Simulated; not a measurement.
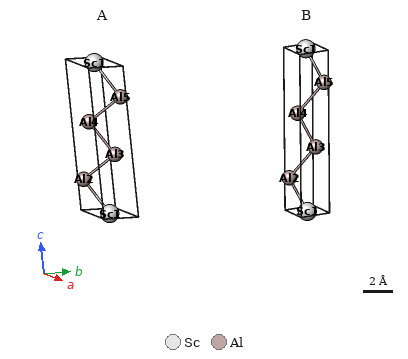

Two geometries of a crystal of ScAl4 (a generated structure, set up in C2/m) (coarse preliminary run), drawn at one scale. One is the start of a relaxation, the other its converged end. The picture is a ball-and-stick view of the cell of the calculation, seen slightly off an axis.

Level of theory: DFT PBE, scalar-relativistic, plane waves, PAW. Set-up: plane-wave cutoff 420 eV; k-point mesh 6 × 6 × 2; occupations gaussian; smearing width 0.1 eV; no spin polarisation; cell and atoms relaxed; force threshold 0.04 eV/Å; at most 70 steps.

Question: Which geometry has the lower energy?

Answer: Structure A is the relaxed one. The largest moves relative to the cell, 0.089 Å, are those of Al2 and Al5. Al5 goes along −c. Sc stays in place. Cell: a = b 2.744 → 2.911 Å (+6.1 %), c 11.467 → 10.657 Å (−7.1 %), α 91.2° → 97.5°, β 91.2° → 97.5°, γ 110.3° → 91.4°. Volume +9.6 %. Near-neighbour distances that change, for instance: Sc1–Sc1 3.135 → 4.066 Å, Sc1–Al2 2.653 → 2.984 Å, Al2–Al3 3.222 → 2.900 Å, Al3–Al4 3.222 → 2.936 Å. The space group, which depends on the tolerance, stays C2/m (No. 12). The energy falls by 1.296 eV per cell of the calculation in 9 accepted moves (13 points after the start). Largest force component: 0.71 eV/Å at the start, 0.015 eV/Å at the end. Pressure: 11.11 GPa at the start and 0.08 GPa at the end. The line search rejected the trial steps at points 7, 8 of the run, counted from 0. The SCF was repeated twice at an unchanged geometry on a basis and grid sized afresh for the cell, which shifted the energy by 70.4 meV per cell of the calculation at most.

Limits of the set-up: the k-point mesh may be coarse for a cell with partly filled bands.

Run time: the PBE cell relaxation behind this (5 atoms in its input) took 35 s on one thread of Arm Neoverse V2, with a peak memory of 0.27 GiB. The command was `dft run input.yaml --threads 1 --pin off --max-ram 2560MiB --backend cpu --events-out ev --progress --plain --runs-dir out`. The host was shared, and the program was a development build.
